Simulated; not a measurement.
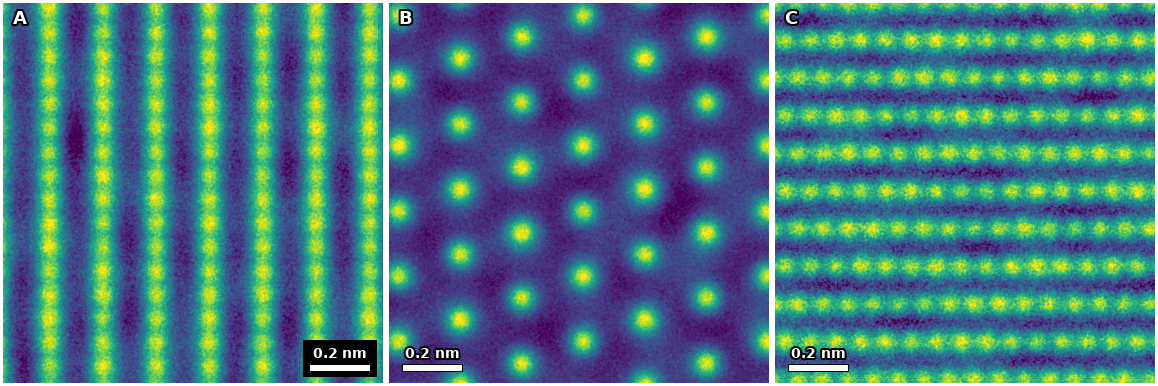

Three views of Fe (Fm-3m, No. 225) along different zone axes. Simulated as the projected potential of neutral atoms (B = 0.5 Å²) blurred by a 0.50 Å probe, the thin-sample limit of integrated differential phase contrast. The display is stretched by a gamma of 0.8; percentages refer to the linear signal. Shot noise and the speckle of an amorphous layer were added. Structure used: the geometry relaxed with DFT r2SCAN, scalar-relativistic, plane waves, PAW; the starting structure was generated, so it need not be a known form of this composition.

```cif
data_structure
_symmetry_space_group_name_H-M 'P 1'
_symmetry_Int_Tables_number 1
_cell_length_a 3.6488
_cell_length_b 3.6488
_cell_length_c 3.6488
_cell_angle_alpha 90.000
_cell_angle_beta 90.000
_cell_angle_gamma 90.000
_cell_volume 48.58
loop_
_atom_site_label
_atom_site_type_symbol
_atom_site_fract_x
_atom_site_fract_y
_atom_site_fract_z
_atom_site_occupancy
Fe1 Fe 0.00000 0.00000 0.00000 1
Fe2 Fe 0.00000 0.50000 0.50000 1
Fe3 Fe 0.50000 0.00000 0.50000 1
Fe4 Fe 0.50000 0.50000 0.00000 1
```

Q: Match the panels to the zone axes [110], [210] and [221].

A is [210]: projected cell 0.82 × 1.82 Å, 90°, plane group p2mm. B is [110]: projected cell 2.23 × 2.23 Å, 109°, plane group c2mm. C is [221]: projected cell 0.86 × 1.36 Å, 108°, plane group c2mm.

Time and hardware: the r2SCAN cell relaxation behind this took 2.3 min (wall time) on one thread (processor not recorded). The program was a development build.
